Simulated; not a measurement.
Ga₃₂As₃₁Te: several calculations on one system

## 1. Relaxation

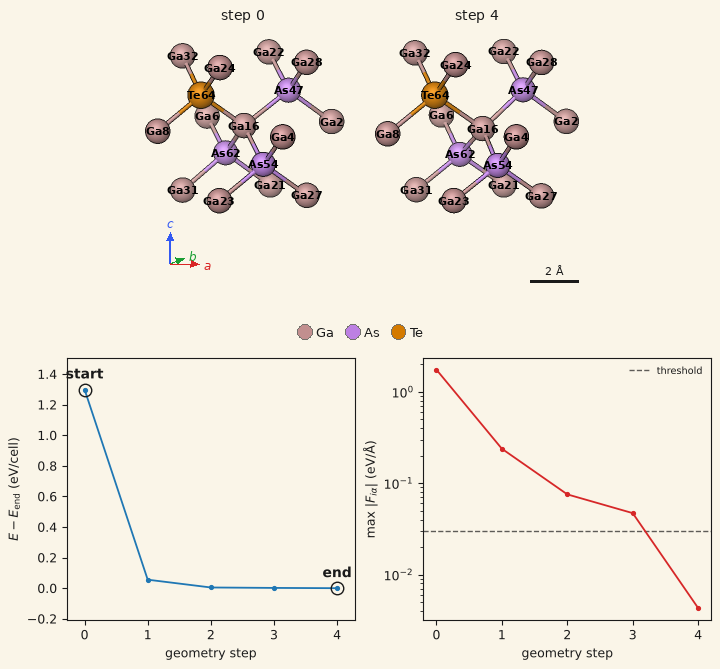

First and last geometry of a relaxation of a defect cell of composition Ga32As31Te (cell charge +2), with the history of the run. A ball-and-stick model of the atoms within 4.2 Å of the atom that moves most (axes of the cell of the calculation (origin shifted)), seen slightly off an axis.

Method: DFT, PBEsol, PAW, plane waves. Set-up: plane-wave cutoff 420 eV; k-point mesh 1 × 1 × 1; mesh shifted by (0.25, 0.25, 0.25); collinear spin; atoms relaxed in a fixed cell; force threshold 0.03 eV/Å; at most 80 steps.

Q: Read the history and describe the run.

A: It converged. Ga16 moves most: 0.25 Å along [1 1 −1]. By element the largest moves are Ga 0.25 Å, As 0.07 Å, Te 0.02 Å. The lattice vectors keep their values. Among the contacts that change: Ga16–Te64 2.428 → 2.672 Å, Ga8–Te64 2.443 → 2.655 Å, Ga32–Te64 2.496 → 2.668 Å, Ga6–As62 2.381 → 2.450 Å. Among the angles between lasting bonds that change: Ga2–As47–Ga16 109.7° → 104.1°, As62–Ga16–Te64 110.2° → 104.6°, As47–Ga16–As54 108.4° → 114.0°. The energy falls by 1.299 eV per cell of the calculation in 4 geometry steps. The largest force component goes from 1.7 to 0.0043 eV/Å.

Limits of the set-up: the cell is charged, on a uniform background, and energies carry no finite-size correction.

## 2. Relaxation

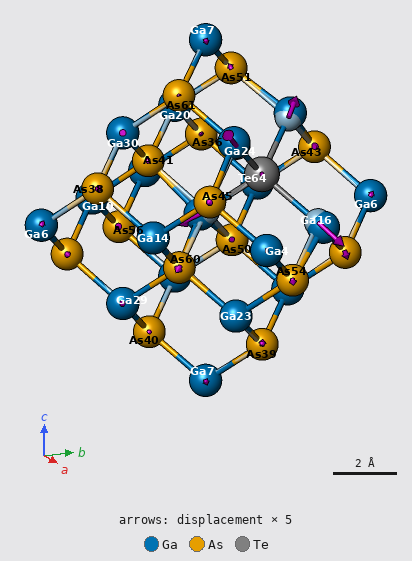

This is a relaxation of a defect cell of composition Ga32As31Te (cell charge −1). The starting structure is drawn faded, the final one solid; purple arrows show the displacements, magnified 5 times.

Style: ball-and-stick. Shown: the atoms within 5.8 Å of the atom that moves most (axes of the cell of the calculation (origin shifted)), slightly off an axis.

Theory: DFT, PBEsol, PAW, plane waves. (plane-wave cutoff 420 eV; k-point mesh 1 × 1 × 1; mesh shifted by (0.25, 0.25, 0.25); no spin polarisation; atoms relaxed in a fixed cell; force threshold 0.03 eV/Å; at most 80 steps)

**Which element moves most?**

Gallium: up to 0.24 Å, against 0.07 Å for arsenic.

**What happened in the run?**

The largest moves, 0.24 Å, are those of Ga atoms. Largest moves by element: Ga 0.24 Å, As 0.07 Å, Te 0.02 Å. The lattice vectors keep their values. Near-neighbour distances that change, for instance: Ga–Te 2.443 → 2.688 Å, Ga–Te 2.430 → 2.669 Å, Ga–Te 2.496 → 2.668 Å, As–Ga 2.504 → 2.421 Å. Among the angles between lasting bonds that change: Ga–As–Ga 110.4° → 103.3°, As–Ga–Te 110.0° → 104.0°, As–Ga–As 109.3° → 114.5°. Over 3 geometry steps the energy falls by 1.337 eV per cell of the calculation. The largest force component goes from 1.8 to 0.018 eV/Å. The run took 4.9 s on 1 × NVIDIA GB200 with 8 threads of Arm Neoverse-V2, peak memory 2.1 GiB.

Limits of the set-up: the cell is charged, on a uniform background, and energies carry no finite-size correction.

## 3. Defect

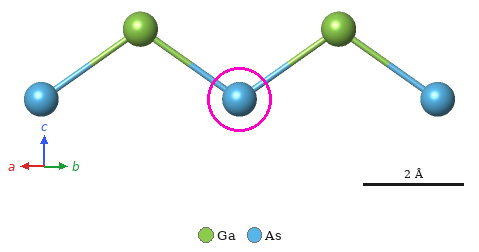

Perfect GaAs. Style: ball-and-stick. Shown: the atoms within 4.6 Å of one point, in a slice 3.4 Å thick across the line of sight, along [110].

Theory: DFT, PBEsol, PAW, plane waves. Settings: plane-wave cutoff 420 eV; k-point mesh 1 × 1 × 1; mesh shifted by (0.25, 0.25, 0.25); no spin polarisation. Fermi-Dirac smearing of 0.01 eV. A uniform background neutralises the charged cell. The axes drawn are those of the host's conventional cell.

An arsenic atom is replaced by tellurium at the ringed place, in charge state +1. The supercell has 64 sites, and the atoms are relaxed at the host's cell.

### How do the neighbours respond?

In the host the As atom has 4 Ga at 2.45 Å; the Te atom ends with 4 Ga at 2.66 to 2.68 Å. Of the host's atoms, a gallium atom moves furthest from its site, by 0.22 Å.

The relaxed defect, seen from the same direction:

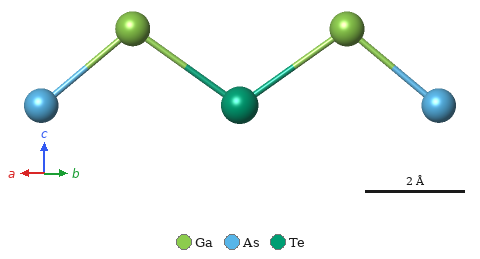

Limits of the set-up: the cell is charged, on a uniform background, and energies carry no finite-size correction.

## 4. Defect

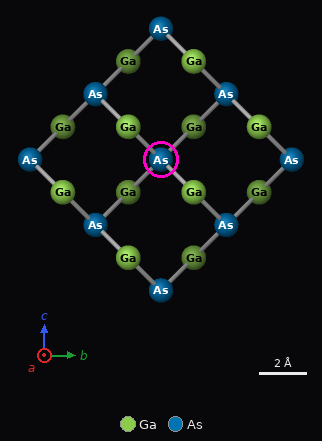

Perfect GaAs. A ball-and-stick model of the atoms within 6.0 Å of one point, in a slice 3.4 Å thick across the line of sight, seen along the a axis.

Theory: DFT, PBEsol, PAW, plane waves. Set-up: plane-wave cutoff 420 eV; k-point mesh 1 × 1 × 1; mesh shifted by (0.25, 0.25, 0.25); no spin polarisation. Fermi-Dirac smearing of 0.01 eV. A uniform background neutralises the charged cell. The axes drawn are those of the host's conventional cell.

An arsenic atom is replaced by tellurium at the ringed place, in charge state −1. The supercell has 64 sites, and the atoms are relaxed at the host's cell.

> How do the neighbours respond?

In the host the As atom has 4 Ga at 2.45 Å; the Te atom ends with 4 Ga at 2.67 to 2.69 Å. Of the host's atoms, a gallium atom moves furthest from its site, by 0.25 Å.

The relaxed defect, seen from the same direction:

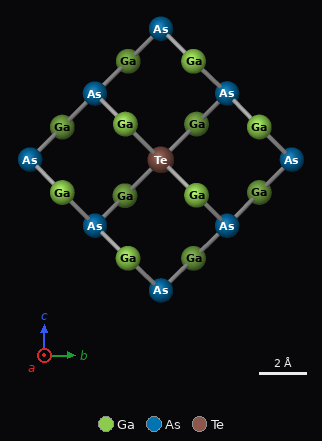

Limits of the set-up: the cell is charged, on a uniform background, and energies carry no finite-size correction.
